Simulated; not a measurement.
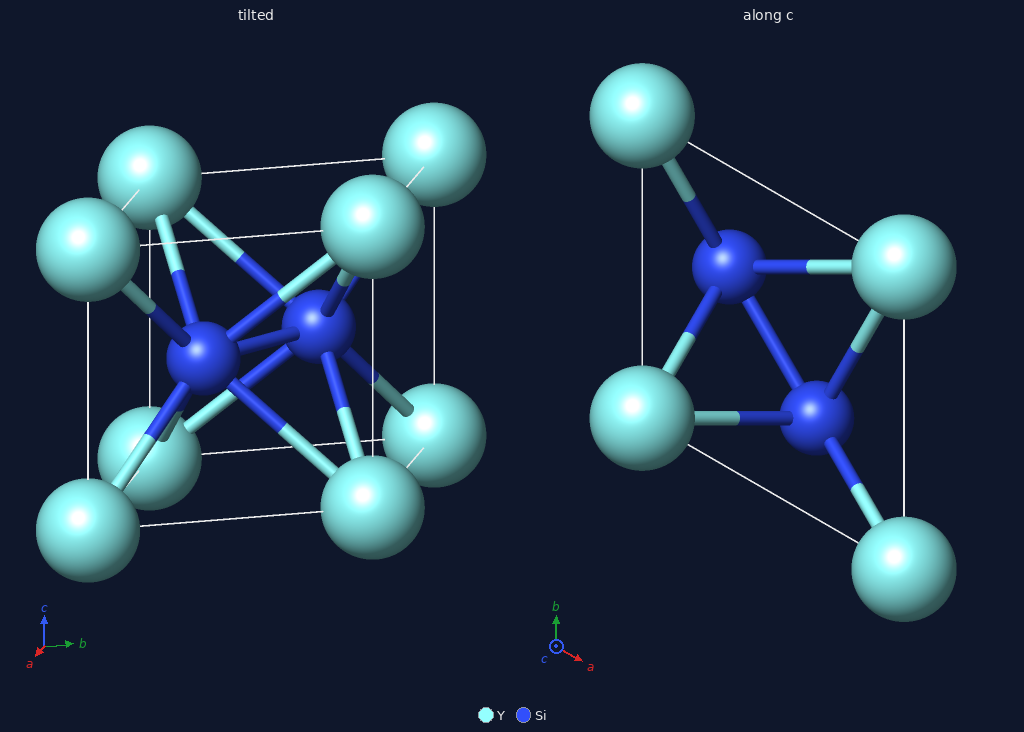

Crystal structure, ball-and-stick style, seen slightly off an axis and along the c axis. Thin lines show the conventional unit cell, with boundary atoms drawn in all their periodic places. Cell: a = 4.10 Å, b = 4.10 Å, c = 3.96 Å, α = 90.00°, β = 90.00°, γ = 120.00°.

Provenance: a structure based on an entry of the Crystallography Open Database. Earlier steps of the study, as a rule a relaxation of our own, may have changed the cell and positions, so they can lie some per cent off the listed ones. It went into a calculation with the program.

Question: What structure is drawn here?

Answer: The stoichiometry is YSi$_{2}$. The structure has P6/mmm (No. 191) symmetry and a primitive hexagonal lattice. The arrangement is known as AlB₂ type. Atoms per cell: 3 (1 Y, 2 Si). Y is linked to twelve Si at about 3.1 Å. The neighbours of Si are six Y and three Si (about 3.1 Å to Y, 2.4 Å to Si). The bonds build a three-dimensional framework.

Electronic-structure method: unnamed code, DFT r2SCAN, scalar-relativistic, plane waves, PAW. Parameters: plane waves up to 500 eV, the zone sampled with 12×12×12 points, Gaussian smearing of 0.1 eV, no spin polarisation.

Question: Does it come out as a metal, or with a gap?

Answer: No gap: in this calculation bands cross the Fermi level.

Question: Give the Bader charge of each element.

Answer: Y +1.63 e; Si -0.82 e.

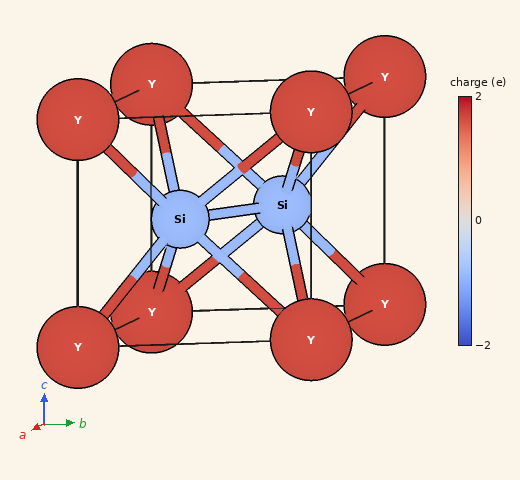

The atoms coloured by those charges. The run's cell of 3 atoms is drawn.

Question: Can this geometry be taken as optimised?

Answer: No. All forces vanish to within 0.01 eV/Å. The pressure is -0.6 GPa. The stress isn't hydrostatic: its largest component is 1.2 GPa in size.

Timing: the r2SCAN single point behind this (3 atoms in its input) needed 1.7 min (wall time) on one thread of Arm Neoverse N1, with a peak memory of 0.52 GiB. Launch command: `dft run input.yaml --threads 1 --pin off --max-ram 2560MiB --backend cpu --events-out ev --progress --plain --runs-dir out`. The host was shared with other jobs. The program was a development build.
